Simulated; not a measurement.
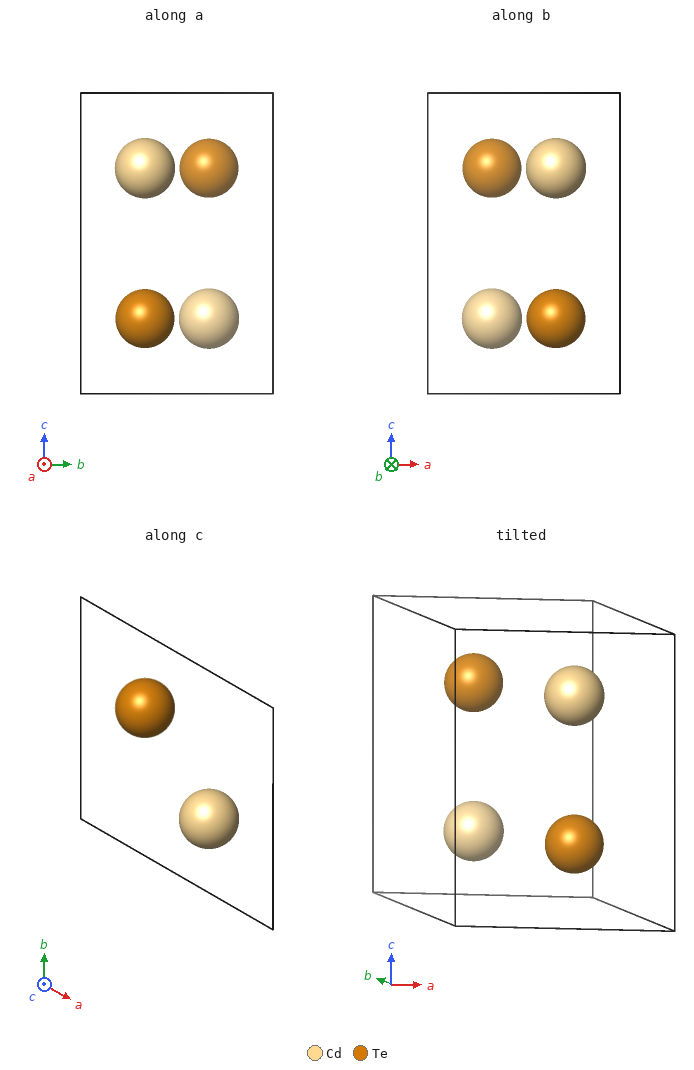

The crystal in a spheres-only representation, seen along the a axis, along the b axis, along the c axis and slightly off an axis. One conventional unit cell is framed, with atoms on its boundary repeated.

Lattice parameters: a = 4.884 Å, b = 4.884 Å, c = 6.622 Å, α = 90.00°, β = 90.00°, γ = 120.00°. Put a along x and b in the xy plane.

**Give the structure in the form of a POSCAR file.**

```
Cd Te
1.0
     4.884    0.000    0.000
    -2.442    4.230    0.000
     0.000    0.000    6.622
Cd Te
2 2
Direct
  0.3333 0.6667 0.2500
  0.6667 0.3333 0.7500
  0.6667 0.3333 0.2500
  0.3333 0.6667 0.7500
```

Origin of the cell: a structure type filled with these elements by a generator (whether the compound takes this form wasn't checked). Earlier steps of the study may have refined or changed the cell and positions. The program was used for an electronic-structure calculation on it.

Timing: the PBE band structure behind this (4 atoms in its input) took 24 s of wall time on 2 threads (processor not recorded). The program was a development build.
